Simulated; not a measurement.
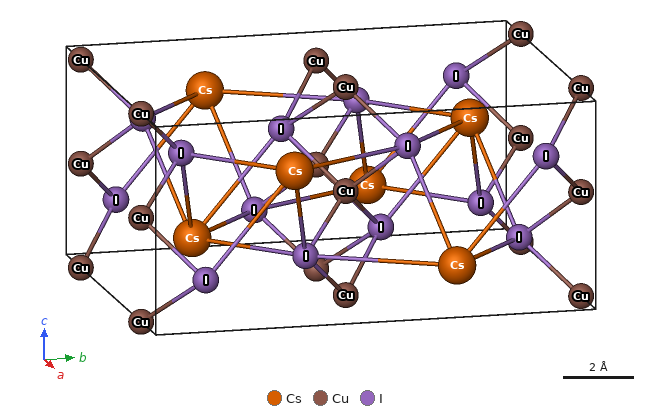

Crystal structure, ball-and-stick style, seen slightly off an axis. The lines enclose the conventional unit cell; boundary atoms appear with their images. Cell: a = 10.41 Å, b = 13.03 Å, c = 6.13 Å, α = 90.00°, β = 90.00°, γ = 90.00°.

The structure is a generated cell, made by putting these elements into a known structure type (the compound may or may not exist in this form); no relaxation was done. It went into a calculation with the program.

### Give a description of the structure.

The stoichiometry is CsCu2I3. Space group Cmcm (No. 63), lattice base-centred orthorhombic. Content of the cell: 4 Cs, 8 Cu, 12 I (Z = 4). Each Cs has ten I at about 3.9 to 4.5 Å. Cu is linked to four I in a distorted tetrahedral arrangement at about 2.5 to 2.7 Å. I takes two kinds of site: 4c with four Cu and two Cs in a distorted trigonal prismatic arrangement (about 2.7 Å to Cu, 4.0 Å to Cs); 8g with four Cs and two Cu (about 3.9 to 4.5 Å to Cs, 2.5 Å to Cu). With all bonds counted the structure is a three-dimensional framework. Leaving out the bonds to Cs, what remains is Cu2I3 chains along [001].

Method used: DFT, PAW plane waves, r2SCAN. It ran with plane-wave cutoff 500 eV, k-points about 0.26 Å⁻¹ apart, Fermi-Dirac smearing of 0.015 eV, no spin polarisation.

### What is the electronic character?

A semiconductor at this level, with a gap of 2.69 eV on the k-mesh.

### What net charge does each kind of atom have (Bader)?

Cs +0.84 e; Cu +0.37 e; I -0.52 e.

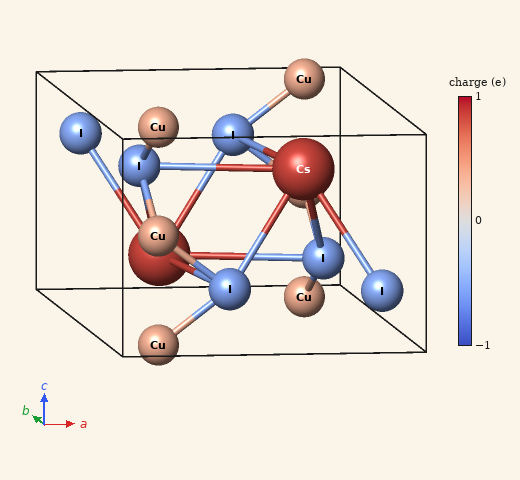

The atoms coloured by those charges. The run's cell of 12 atoms is drawn, so axes and origin can differ from the first picture.

### Can this geometry be taken as optimised?

No. The largest force is 0.75 eV/Å, on I. The pressure is 1.5 GPa, so the cell would expand.

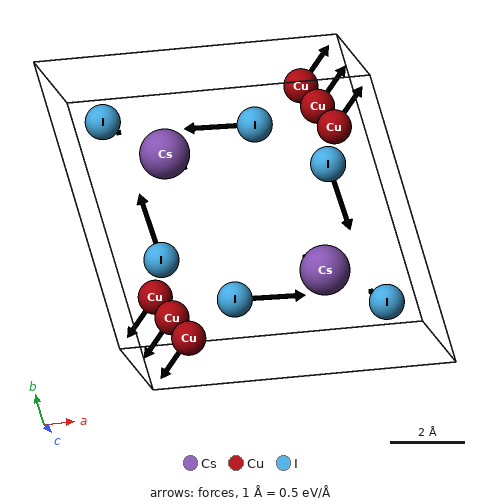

The forces as arrows. The run's cell of 12 atoms is drawn, so axes and origin can differ from the first picture.

Time and hardware: the run behind this (12 atoms in its input) took 3.2 min of wall time on one thread (processor not recorded). The program was a development build.
